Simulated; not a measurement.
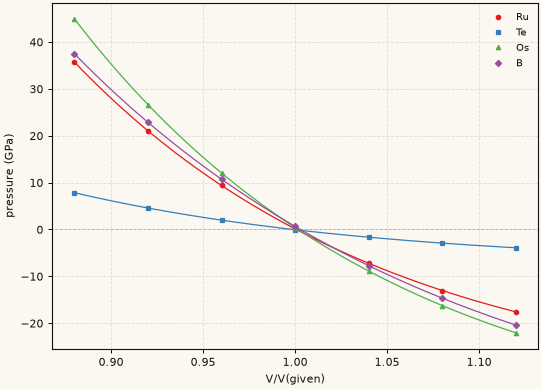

The figure shows the pressure against V/V(given), with one curve for each element, for B, Os, Ru and Te (all in space group Pm-3m (No. 221)).

Computed with an electronic-structure code: plane-wave DFT, scalar-relativistic PAW made under PBE with cores redone for the functional, no dispersion; the given relaxed cell is scaled uniformly, energy at zero smearing counts from the unscaled cell, pressure at the given Fermi-Dirac smearing is positive in compression. Level: RPBE, no spin polarisation.

```tsv
setting	value
wave cutoff	420 eV
smearing width	0.1 eV
```

Settings that differ: Ru: k mesh 14×14×14; Te: k mesh 11×11×11; Os: k mesh 14×14×14; B: k mesh 18×18×18; V(given) differs: Ru 16.13 Å³/atom, Te 33.71 Å³/atom, Os 16.94 Å³/atom, B 6.79 Å³/atom.

Give the values behind the plot as a table.

Ru:
```tsv
V/V(given)	pressure (GPa)
0.88	35.75
0.92	21.06
0.96	9.39
1.00	0.13
1.04	-7.21
1.08	-13.02
1.12	-17.58
```

Te:
```tsv
V/V(given)	pressure (GPa)
0.88	7.85
0.92	4.58
0.96	1.99
1.00	-0.05
1.04	-1.65
1.08	-2.91
1.12	-3.90
```

Os:
```tsv
V/V(given)	pressure (GPa)
0.88	44.96
0.92	26.65
0.96	12.05
1.00	0.40
1.04	-8.87
1.08	-16.24
1.12	-22.05
```

B:
```tsv
V/V(given)	pressure (GPa)
0.88	37.51
0.92	22.87
0.96	10.73
1.00	0.65
1.04	-7.72
1.08	-14.66
1.12	-20.40
```

Time and hardware: 28 timed runs behind this (RPBE equation of state) took 0.54 to 1.5 s of wall time each (median 0.78 s), on 2 threads of various Intel Xeon processors (where recorded). Some hosts were shared, and the program was a development build.
